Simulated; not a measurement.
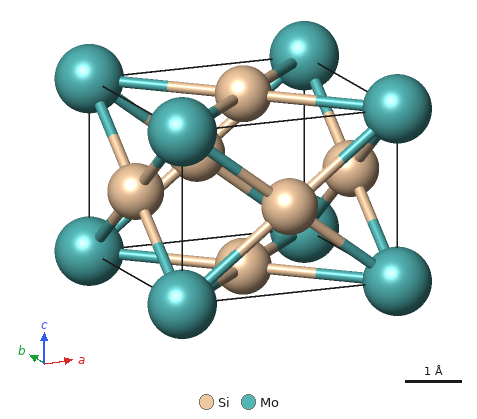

Structure drawing (ball-and-stick), viewed slightly off an axis. The edges of the conventional unit cell are marked. Cell: a = 4.19 Å, b = 4.19 Å, c = 3.18 Å, α = 90.00°, β = 90.00°, γ = 90.00°.

The model was built from a structure type filled with these elements by a generator (whether the compound takes this form wasn't checked). Earlier steps of the study may have refined or changed the cell and positions. The program was used for an electronic-structure calculation on it.

**Describe the arrangement of the atoms.**

The formula is Si$_{3}$Mo. It is primitive tetragonal, space group P4/mmm (No. 123). Atoms per cell: 4 (3 Si, 1 Mo). Each Mo atom is coordinated by twelve Si at about 2.6 to 3.0 Å. Some metal-metal contacts may not be counted. The bonds build a three-dimensional framework.

The numbers come from DFT PBE, scalar-relativistic, plane waves, PAW, using plane waves up to 420 eV, a 12×12×14 k-point grid, Gaussian smearing of 0.1 eV, no spin polarisation.

**Does it come out as a metal, or with a gap?**

No gap: in this calculation bands cross the Fermi level.

**List the Bader charges.**

Si -0.21 to -0.02 e; Mo +0.25 e.

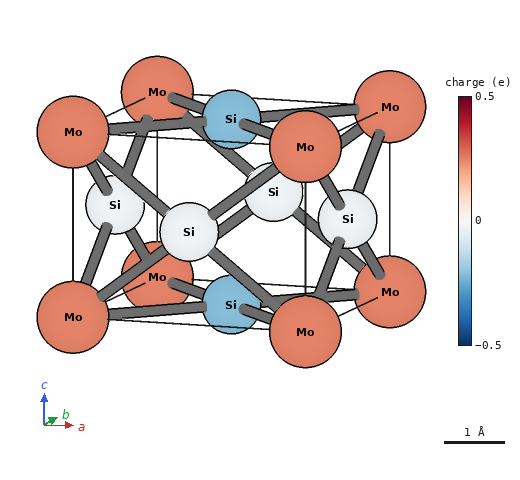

The atoms coloured by those charges. The run's cell of 4 atoms is drawn.

**Is this the optimised geometry for these settings?**

Yes. All forces vanish to within 0.01 eV/Å. The pressure is 0.0 GPa, close to zero.

Timing: the PBE single point behind this (4 atoms in its input) took 58 s (wall time) on one thread of Intel Xeon at 2.7 GHz, with a peak memory of 0.56 GiB. Launch command: `dft run input.yaml --threads 1 --pin off --max-ram 2560MiB --backend cpu --events-out ev --progress --plain --runs-dir out`. The host was shared with other jobs. The program was a development build.
